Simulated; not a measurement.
Na: geometry relaxation

System: Na (2 atoms in the cell).
Method: DFT, PBE, PAW with the program's default frozen-core files, scalar-relativistic, no spin polarisation.

Its volume is 0.68 times that of the source entry. It belongs to a series of runs on one base structure; here: shape and atoms relaxed at 0.68 of the volume. Figures and captions count atoms from 1; the log counts them from 0 in places.

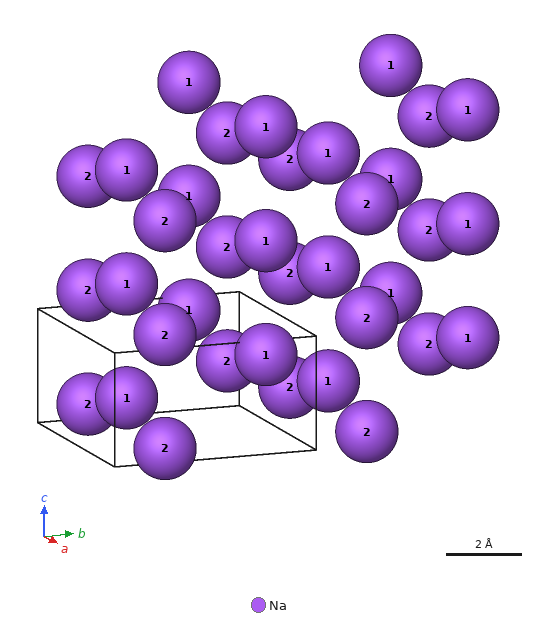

**Figure 1.** The input geometry (spheres-only view of the cell 2 times as large as that of the calculation, set on its symmetry axes, repeated 1 × 2 × 3, seen slightly off an axis; atoms are numbered from 1 in the order of the input). An atom can appear more than once, as a periodic image.

The input
```yaml
crystal:
  lattice:
    - [-2.8926861028, 2.8926861028, 1.5638687351]
    - [2.8926861028, -2.8926861028, 1.5638687351]
    - [2.8926861028, 2.8926861028, -1.5638687351]
  atoms:
    - { symbol: Na, position: [-0.375, -0.125, -0.25] }
    - { symbol: Na, position: [0.375, 0.125, 0.25] }
kpoints:
  mp_grid: { grid: [12, 12, 12] }
scf:
  occupations: { method: fermi_dirac, width: 0.08 }
hamiltonian:
  xc: pbe
  pseudopotentials: { kind: paw }
output:
  forces: true
  stress: true
relax:
  f_tol: 0.005
  max_steps: 30
  cell: { stress_tol: 0.23, fix: [volume] }
```

Command:
```bash
dft run input.yaml --threads 1 --pin off --max-ram 2048MiB --backend cpu --events-out ev --progress --plain --runs-dir out
```

What the program printed
```
Engine: dft, aarch64-unknown-linux-gnu
Pseudopotentials: kind: paw
Pseudopotential: Na, paw, valence charge 9, recommended cutoff 420 eV (normal), Na.paw
Functional definition: PBE
  parameter kappa = 0.804
  parameter beta = 0.06672455060314922
  exchange = pbe_x(kappa = kappa, mu = beta*pi^2/3)
  correlation = pbe_c(beta = beta)
Crystal: 2 atoms, lattice volume = 52.344 Å³
Basis set: ecut = 420 eV, 1021 PW (Γ), exchange–correlation on 60×60×60 points (8 copies of the dense FFT grid, shifted against one another)
Bands: 13, of which v1, the nominal top of the filled ones, is band 9 counted from 1 (8 counted from 0)
Symmetry: 16 space group operations
Space group: I41/amd (ITA 141), of the structure as read, at distance tolerance 3.7e-5 Å
k-points: 163 of 1728
Non-local potential: Na, projectors of the file, l = 0: 3, l = 1: 2, l = 2: 1
PAW form: soft (Blöchl's): semilocal exchange-correlation on the pseudo side does not see the compensation charge
PAW one-centre angular grid: Na, 110 points (default); XC on 64 Gauss nodes
Initial density: superposition of atomic densities (neutral atoms: chi_scale 0, normalization atom), corrected by the library's trained network
Initial wavefunctions: pseudopotential atomic-orbital guess
Functional: x = pbe(κ = 0.804, μ = 0.2195149727645171), c = pbe(β = 0.06672455060314922)
SCF iter   1: F=—  HF=-2972.394522 eV  |F-HF|=—  |Δ(HF+E_count)|=         —  Δρ=4.58e-4  dr2=5.24e-5  ethr=1.77e-3  ⟨swp⟩=4.8  Hψ=10863  notcnv=0
preconditioner: auto → none  [metal: Δε(μ)=0.033 eV  Ē_g=5.790 eV  σ=0.080 eV  W_gap=0.10  n_scr=8 (ndim 8)  ℏωp=7.3 eV  f_vac=0.000  D(μ)=0.82/eV (n_scr^D=4)  sad-step TF]
SCF iter   2: F=—  HF=-2972.393963 eV  |F-HF|=—  |Δ(HF+E_count)|=   5.58e-4  Δρ=2.28e-4  dr2=2.17e-5  ethr=2.91e-7  ⟨swp⟩=2.0  Hψ=4915  notcnv=0
SCF iter   3: F=—  HF=-2972.393975 eV  |F-HF|=—  |Δ(HF+E_count)|=   1.18e-5  Δρ=1.38e-4  dr2=4.27e-6  ethr=1.21e-7  ⟨swp⟩=2.0  Hψ=3272  notcnv=0
SCF iter   4: F=—  HF=-2972.393976 eV  |F-HF|=—  |Δ(HF+E_count)|=   9.86e-7  Δρ=5.00e-5  dr2=5.20e-7  ethr=2.37e-8  ⟨swp⟩=2.1  Hψ=3493  notcnv=0
iter 5 did not close the SCF: its close was put off for the readings that it lacked (scf_convergence_deferred on its scf_iter line)
SCF iter   5: F=-2972.393976 eV  HF=-2972.393976 eV  |F-HF|=9.05e-8  |Δ(HF+E_count)|=   2.92e-7  Δρ=1.61e-5  dr2=5.21e-8  ethr=2.89e-9  ⟨swp⟩=2.0  Hψ=3589  notcnv=0
SCF iter   6: F=-2972.393976 eV  HF=-2972.393976 eV  |F-HF|=1.16e-8  |Δ(HF+E_count)|=   4.19e-8  Δρ=5.81e-6  dr2=6.43e-9  ethr=2.89e-10  ⟨swp⟩=1.9  Hψ=6587  notcnv=0
SCF 1 converged in 6 iterations: F = -2972.393976 eV  dr2 = 6.43e-9
  greatest PAW one-centre occupation: 0.999 electrons in one spin orbital (limit 2), on the Na atom at site 1 (counted from 0), in its partial waves of l = 0
relax step   1: F+E_penalty+E_count = -2972.39397574 eV  Δ(F+E_penalty+E_count) = +0.000e0 eV  max|allowed force component| = 1.084e-19 eV/Å  Δτ_max = 0.0000 Å  P = +5.374 GPa  Ω = 52.344 Å³  fix = [volume]  reactions: volume +5.374 GPa  (6 SCF iters, dr2 threshold 1.00e-7 eV, accepted)
Initial density: handed on by an earlier stage of this run
Initial wavefunctions: pseudopotential atomic-orbital guess (no wavefunctions were taken with the density)
iter 1 solved again at ethr=1.99e-8 eV; its pass at ethr=3.10e-3 eV (dr2=3.57e-6 eV) is discarded
SCF iter   1: F=—  HF=-2972.393946 eV  |F-HF|=—  |Δ(HF+E_count)|=         —  Δρ=5.69e-6  dr2=6.15e-9  ethr=1.99e-8  ⟨swp⟩=3.1  Hψ=17058  notcnv=0
preconditioner: auto → none  [metal: Δε(μ)=0.033 eV  Ē_g=5.790 eV  σ=0.080 eV  W_gap=0.10  n_scr=8 (ndim 8)  ℏωp=7.3 eV  f_vac=0.000  D(μ)=0.82/eV (n_scr^D=4)]
SCF iter   2: F=—  HF=-2972.393976 eV  |F-HF|=—  |Δ(HF+E_count)|=   3.01e-5  Δρ=8.10e-7  dr2=8.29e-11  ethr=2.35e-12  ⟨swp⟩=2.9  Hψ=8129  notcnv=0
SCF iter   3: F=-2972.393976 eV  HF=-2972.393976 eV  |F-HF|=7.73e-12  |Δ(HF+E_count)|=  1.23e-11  Δρ=2.78e-7  dr2=1.27e-11  ethr=1.00e-12  ⟨swp⟩=1.8  Hψ=6370  notcnv=0
SCF 2 converged in 3 iterations: F = -2972.393976 eV  dr2 = 1.27e-11
relax step   2: F+E_penalty+E_count = -2972.39397574 eV  Δ(F+E_penalty+E_count) = -5.351e-9 eV  max|allowed force component| = 1.626e-19 eV/Å  Δτ_max = 0.0000 Å  P = +5.375 GPa  Ω = 52.344 Å³  fix = [volume]  reactions: volume +5.375 GPa  stress off target by 1.34e-1 GPa on what of the cell is left free  SCF on the basis re-selected at this cell (its energy is not comparable with the rows above)  (3 SCF iters)
basis re-selected at this cell: Δ(F+E_penalty+E_count) = -5.351e-9 eV, ΔP = +0.000 GPa vs the last step (what re-selecting the basis moved, of the pressure what is left beyond the Pulay correction that the steps carried, after the strain that the cell walked since its last selection, with what the two solves' SCF thresholds leave and, on support functions, any second-order correction that the steps lacked; it is no measure of the basis error at this ecutwfc). This SCF's stress stands 1.34e-1 GPa from its target on what of the cell is left free (relax.cell.stress_tol is 2.30e-1 GPa) and its largest allowed force component is 1.63e-19 eV/Å (relax.f_tol is 5.00e-3 eV/Å): within both
SCF converged after 3 iterations
Free energy (F): -2972.393976 eV
Harris-Foulkes:  -2972.393976 eV  (|F-HF|=7.73e-12)
Internal energy: -2972.376841 eV  (E = F + TS)
E sigma→0 (E₀):  -2972.385408 eV
Entropy (-TS):   -0.017135 eV (-8.567 meV/atom)
Fermi energy:    3.567398 eV
--- Per-component energies (eV) ---
  E_band       = -450.610752
  E_kinetic    = 242.262740
  E_local      = -2692.969733  (includes V_loc(G=0)·N_el)
  E_nonlocal   = 230.919603
  E_hartree    = 974.407572
  E_xc         = -77.870683
  E_vxc        = -100.103860  (∫ρ·V_xc dr)
  E_paw        = -526.274001  (= ΣΔE_a)
  E_vpaw       = -79.534449  (= ΣTr[D̂ρ^β])
  E_aug_tail   = -0.000063  (compensation charges beyond the density's cutoff)
  E_ewald      = -1122.852276
  E_smearing   = -0.017135  (= −TS)
  E_closure    = -0.000000  (closes the sum)
  Σ components = -2972.393976   (vs F -2972.393976, Δ=0.00e0)
--- Forces (eV/Å), atoms counted from 1 ---
  atom   1  Na    -0.00000000    -0.00000000     0.00000000
  atom   2  Na     0.00000000    -0.00000000    -0.00000000
  max |Σ_I F_I| component: 2.71e-19 eV/Å
--- Stress (GPa, compression-positive) ---
        5.307374       0.000000      -0.000000
        0.000000       5.307374       0.000000
       -0.000000       0.000000       5.508771
  P = ⅓ Tr σ = 5.3745 GPa (53.745 kbar)
--- Relaxed structure (1 steps of the walk, 1 accepted, 1 SCFs on fresh bases) ---
  F+E_penalty+E_count = -2972.39397574 eV   max|allowed force component| = 1.626e-19 eV/Å   (the final SCF, on the basis selected at the relaxed cell)
  cell:  # Å, volume = 52.3435 Å³
    - [-2.8926861028, 2.8926861028, 1.5638687351]
    - [2.8926861028, -2.8926861028, 1.5638687351]
    - [2.8926861028, 2.8926861028, -1.5638687351]
  atoms:
    - { symbol: Na, position: [-0.375, -0.125, -0.24999999999999997] }
    - { symbol: Na, position: [0.375, 0.125, 0.24999999999999997] }
```

Trajectory as extended XYZ (Å, eV, eV/Å), 2 frames, from step=1 to step=2
```
2
Lattice="-2.8927 2.8927 1.5639 2.8927 -2.8927 1.5639 2.8927 2.8927 -1.5639" Properties=species:S:1:pos:R:3:forces:R:3 step=1 energy=-2972.39398 pressure_GPa=5.37
Na    0.0000   -1.4463   -0.3910    0.0000   0.0000   0.0000
Na    0.0000    1.4463    0.3910    0.0000   0.0000   0.0000
2
Lattice="-2.8927 2.8927 1.5639 2.8927 -2.8927 1.5639 2.8927 2.8927 -1.5639" Properties=species:S:1:pos:R:3:forces:R:3 step=2 energy=-2972.39398 pressure_GPa=5.37
Na    0.0000   -1.4463   -0.3910    0.0000   0.0000   0.0000
Na    0.0000    1.4463    0.3910    0.0000   0.0000   0.0000
```

Key numbers

- outcome: converged
- space group (tolerance 0.01 Å): I4₁/amd (141)
- electrons treated: 18
- free energy: −2972.3940 eV
- Fermi energy: 3.567 eV
- pressure: 5.37 GPa
- final volume: 52.34 Å³
- largest force (length of the vector) at the end: under 0.001 eV/Å
- final cell: a = 4.380 Å, b = 4.380 Å, c = 4.380 Å, α = 97.33°, β = 97.33°, γ = 138.16°
- hardware: 1 thread of Arm Neoverse V2, 112 GiB of memory available, shared host
- wall time: 8.5 s
- peak memory: 0.38 GiB

Notes

The cell is under a pressure of 5.4 GPa at this level, so it is not at its volume of zero pressure.
